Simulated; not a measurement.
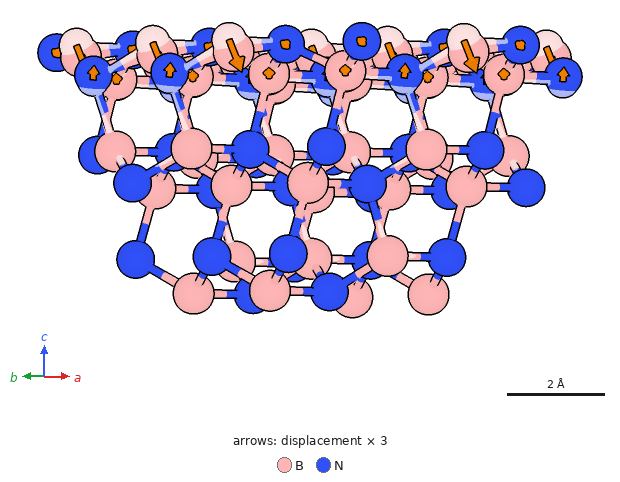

A relaxation of a slab of composition B$_{16}$N$_{16}$. The starting structure is drawn faded, the final one solid; orange arrows show the displacements, magnified 3 times.

A ball-and-stick model of the atoms within 5.8 Å of the atom that moves most (axes of the 2 × 2 repeat of the cell, outlined in the plane, without the vacuum (origin shifted)), seen from a free direction.

Level of theory: DFT, PBEsol, PAW, plane waves. Settings: plane-wave cutoff 420 eV; k-point mesh 4 × 6 × 1; no spin polarisation; atoms relaxed in a fixed cell; force threshold 0.03 eV/Å; at most 80 steps.

### Which element moves most?

Boron: up to 0.26 Å, against 0.12 Å for nitrogen.

### Describe the change and its energy.

The energy falls by 2.964 eV per cell of the calculation in 5 geometry steps. Largest force component: 4.3 eV/Å at the start, 0.015 eV/Å at the end. A B atom moves most relative to the structure's centre: 0.26 Å at 29° to the normal (−c side). Largest moves by element: B 0.26 Å, N 0.12 Å. The cell stays as it was. Among the contacts that change: B–N 1.576 → 1.389 Å, B–N 1.532 → 1.678 Å, B–N 1.603 → 1.500 Å, B–N 1.624 → 1.557 Å. Among the angles between lasting bonds that change: B–N–B 110.5° → 96.1°, B–N–B 107.1° → 96.1°, N–B–N 108.9° → 118.9°. Cost: 5.5 s on 1 × NVIDIA GB200 with 8 threads of Arm Neoverse-V2, peak memory 1.7 GiB.
